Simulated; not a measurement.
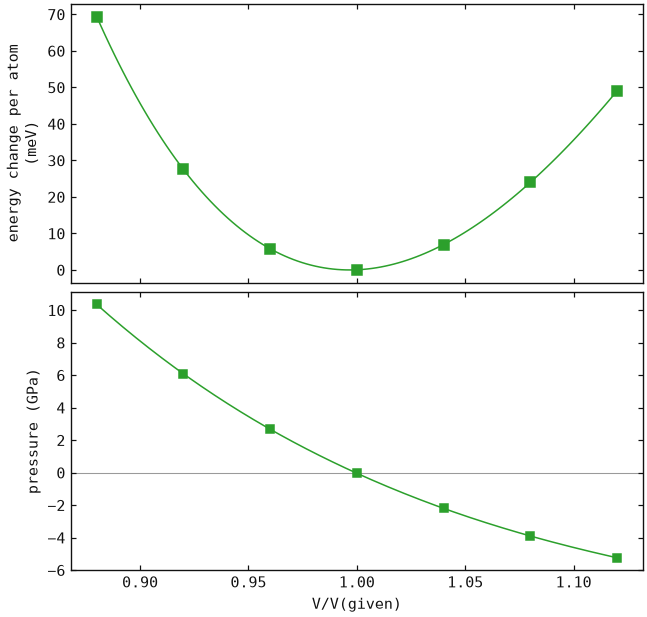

The picture above shows the energy change per atom and pressure against V/V(given) for Se, space group Fm-3m (No. 225).

Cell as given: a = 3.098 Å, b = 3.098 Å, c = 3.098 Å, α = 60.00°, β = 60.00°, γ = 60.00°; 1 atom.

Computed with an electronic-structure code: plane-wave DFT, scalar-relativistic PAW made under PBE with cores redone for the functional, no dispersion; the given relaxed cell is scaled uniformly, energy at zero smearing counts from the unscaled cell, pressure at the given Fermi-Dirac smearing is positive in compression. Level: RPBE, no spin polarisation.

| setting | value |
| --- | --- |
| wave cutoff | 420 eV |
| smearing width | 0.1 eV |
| k mesh | 14×14×14 |

V(given) is 21.02 Å³/atom.

### How stiff is the solid, and where is its volume at rest?

A third-order Birch–Murnaghan fit gives V0 = 20.95 Å³/atom, B0 = 61.1 GPa and B′ = 4.7.

### Read off the course of the pressure.

It falls from 10.35 GPa at V/V(given) 0.88 to −5.24 GPa at 1.12, and changes sign near 1.00.

Timing: 7 timed runs behind this (RPBE equation of state) took 1.2 to 1.9 s of wall time each (median 1.5 s), on 2 threads (processor not recorded). The program was a development build.
